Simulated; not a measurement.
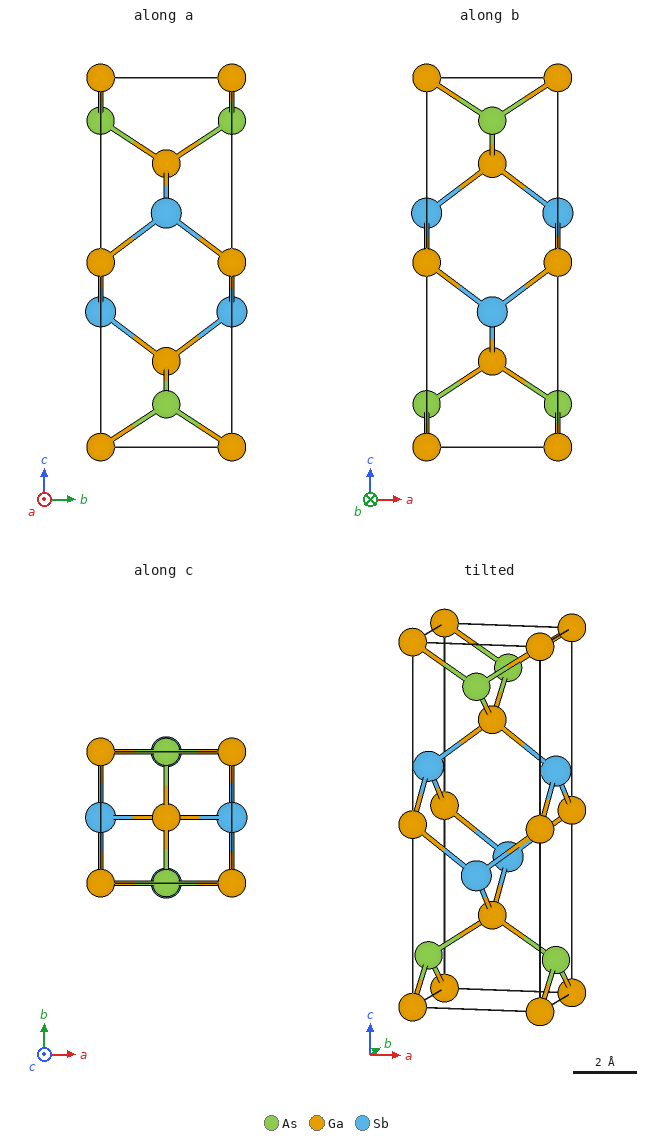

Crystal structure, ball-and-stick style, seen along the a axis, along the b axis, along the c axis and slightly off an axis. The conventional unit cell is outlined; an atom on or near a face, edge or corner is repeated at each equivalent position.

Lattice parameters: a = 4.181 Å, b = 4.181 Å, c = 11.758 Å, α = 90.00°, β = 90.00°, γ = 90.00°. Put a along x and b in the xy plane.

> Give the structure in the form of a POSCAR file, with free fractional coordinates to two decimals.

```
As Ga Sb
1.0
     4.181    0.000    0.000
     0.000    4.181    0.000
     0.000    0.000   11.758
As Ga Sb
2 4 2
Direct
  0.00 0.50 0.12
  0.50 0.00 0.88
  0.00 0.00 0.00
  0.50 0.50 0.77
  0.00 0.00 0.50
  0.50 0.50 0.23
  0.00 0.50 0.63
  0.50 0.00 0.37
```

The cell started as a structure type filled with these elements by a generator (whether the compound takes this form wasn't checked). Relaxation method: unnamed code, DFT, r2SCAN, plane waves, PAW.

The r2SCAN relaxation behind this (8 atoms in its input) took 49 s on 4 threads of Arm Neoverse V2, with a peak memory of 1.1 GiB. The host was shared, so the time is rough. The program was a development build.
